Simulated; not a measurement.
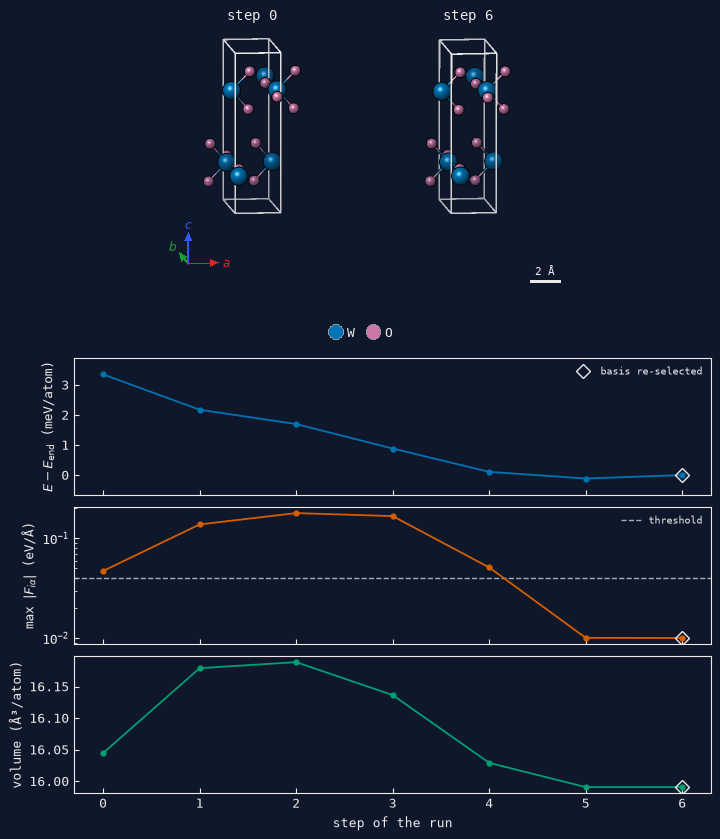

First and last geometry of a relaxation of a crystal of WO3 (a generated structure, set up in P-1) (coarse preliminary run), with the history of the run. Style: ball-and-stick. Shown: the cell of the calculation, slightly off an axis.

Theory: DFT PBE, scalar-relativistic, plane waves, PAW.

Input
```yaml
crystal:
  lattice:
    - [3.1228285941, 0.0, 0.0]
    - [-0.0197492605, 3.7045343552, 0.0]
    - [-0.4336483272, -0.0970486695, 11.0952559841]
  atoms:
    - { symbol: W, position: [0.9762399124, 0.2137987163, 0.7491909508] }
    - { symbol: W, position: [0.0237600876, 0.7862012837, 0.2508090492] }
    - { symbol: O, position: [0.3750693473, 0.2194204818, 0.8662846141] }
    - { symbol: O, position: [0.6593583359, 0.7874648643, 0.3684068403] }
    - { symbol: O, position: [0.3406416641, 0.2125351357, 0.6315931597] }
    - { symbol: O, position: [0.6249306527, 0.7805795182, 0.1337153859] }
    - { symbol: O, position: [0.8459215085, 0.7147193103, 0.749318732] }
    - { symbol: O, position: [0.1540784915, 0.2852806897, 0.250681268] }
basis:
  ecutwfc: 420
kpoints:
  mp_grid: { grid: [6, 6, 2] }
hamiltonian:
  xc: pbe
scf:
  occupations: { method: gaussian, width: 0.1 }
  lower_state_search: "off"
output:
  forces: true
  stress: true
  eigenvalues: true
relax:
  adjacent_minimum: "off"
  f_tol: 0.04
  max_steps: 70
  cell: { stress_tol: 0.4 }
```

Run as
```bash
dft run input.yaml --threads 1 --pin off --max-ram 2560MiB --backend cpu --events-out ev --progress --plain --runs-dir out
```

> Read the history and describe the run.

It converged. The energy falls by 3.3 meV per atom in 5 accepted moves (6 points after the start). Largest force component: 0.047 eV/Å at the start, 0.01 eV/Å at the end. The pressure goes from 1.17 to −0.01 GPa. At 1 point the geometry stayed and the basis and grid were re-selected for the new cell (energy shift of 0.1 meV per atom at most each time). The largest moves relative to the cell, 0.40 Å, are those of W1 and W2. W2 goes roughly along [3 −1 0]. By element the largest moves are W 0.40 Å, O 0.37 Å. Cell: a 3.123 → 3.090 Å (−1.1 %), b 3.705 → 3.749 Å (+1.2 %), c 11.104 → 11.051 Å (−0.5 %), α 90.5° → 90.4°, β 92.2° → 92.1°, γ 90.3° → 90.0°. Volume −0.3 %. Among the contacts that change: W1–W1 3.123 → 3.090 Å, W1–O7 1.891 → 1.907 Å, W1–O3 1.765 → 1.773 Å, W1–O5 1.765 → 1.773 Å. Among the angles between lasting bonds that change: W1–O7–W1 155.2° → 158.7°, O7–W1–O7 155.2° → 158.7°. The space group stays P-1 (No. 2). The run took 44 s on 1 thread of Intel(R) Xeon(R) 6975P-C (Granite Rapids), on a shared host, peak memory 0.52 GiB.
